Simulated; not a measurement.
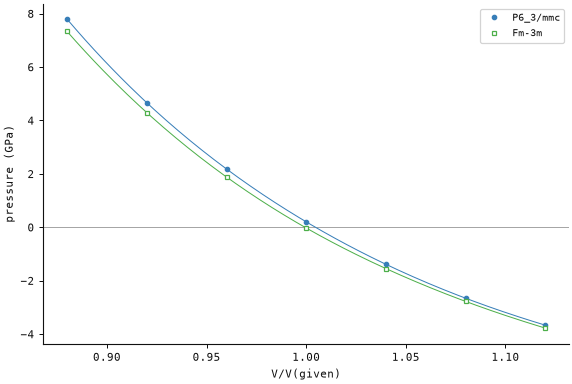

The picture above shows the pressure against V/V(given), with one curve for each structure, for Sn.

Calculation: plane-wave DFT, scalar-relativistic PAW made under PBE with cores redone for the functional, no dispersion; the given relaxed cell is scaled uniformly, energy at zero smearing counts from the unscaled cell, pressure at the given Fermi-Dirac smearing is positive in compression. Level: revPBE, no spin polarisation.

wave cutoff 420 eV; smearing width 0.1 eV.

Settings that differ: P6_3/mmc: k mesh 12×12×4; Fm-3m: k mesh 13×13×13; V(given) differs: P6_3/mmc 28.45 Å³/atom, Fm-3m 28.66 Å³/atom.

Q: For P6_3/mmc: how does the pressure vary with V/V(given)?

A: It falls from 7.79 GPa at V/V(given) 0.88 to −3.67 GPa at 1.12, and changes sign near 1.01.

Q: For Fm-3m: what does the pressure do across the range?

A: It falls from 7.33 GPa at V/V(given) 0.88 to −3.78 GPa at 1.12, and changes sign near 1.00.

Timing: 14 timed runs behind this (revPBE equation of state) needed 0.63 to 4.1 s of wall time each (median 2 s), on 2 threads of Arm Neoverse V2 (where recorded). Some hosts were shared, so the times are rough. The program was a development build.
